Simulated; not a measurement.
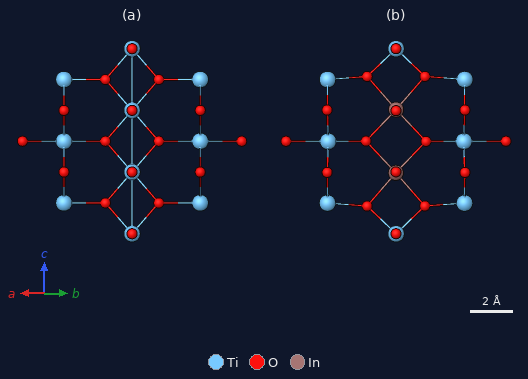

Left: perfect TiO2. Right: the same region with a pair of point defects, after relaxing the atoms in a supercell of 72 sites. Style: ball-and-stick. Shown: the atoms within 5.4 Å of one point, in a slice 5.0 Å thick across the line of sight, along [110].

Method: DFT, PBEsol, PAW, plane waves. (plane-wave cutoff 420 eV; k-point mesh 1 × 1 × 1; mesh shifted by (0.25, 0.25, 0.25); no spin polarisation) Fermi-Dirac smearing of 0.01 eV. A uniform background neutralises the charged cell. The axes drawn are those of the host's conventional cell.

> What kind of defect was made?

Two titanium atoms are replaced by indium, the two sites 2.9 Å apart.

The charge state of the cell is −2.

> What does the relaxation do around it?

One site: in the host the Ti atom has 6 O at 1.94 to 1.98 Å; the In atom ends with 6 O at 2.07 to 2.10 Å. The other site: in the host the Ti atom has 6 O at 1.94 to 1.98 Å; the In atom ends with 6 O at 2.07 to 2.10 Å. Of the host's atoms, an oxygen atom moves furthest from its site, by 0.18 Å.

Limits of the set-up: the cell is charged, on a uniform background, and energies carry no finite-size correction.

Time and hardware: the PBEsol relaxation behind this (72 atoms in its input) needed 95 s of wall time on 8 threads of AMD EPYC 7R13. The command was `dft run in.yaml --threads 8 --pin off --max-ram 15200MiB --runs-dir r --events-out ev --progress --plain`. The machine was shared, and the program was a development build.
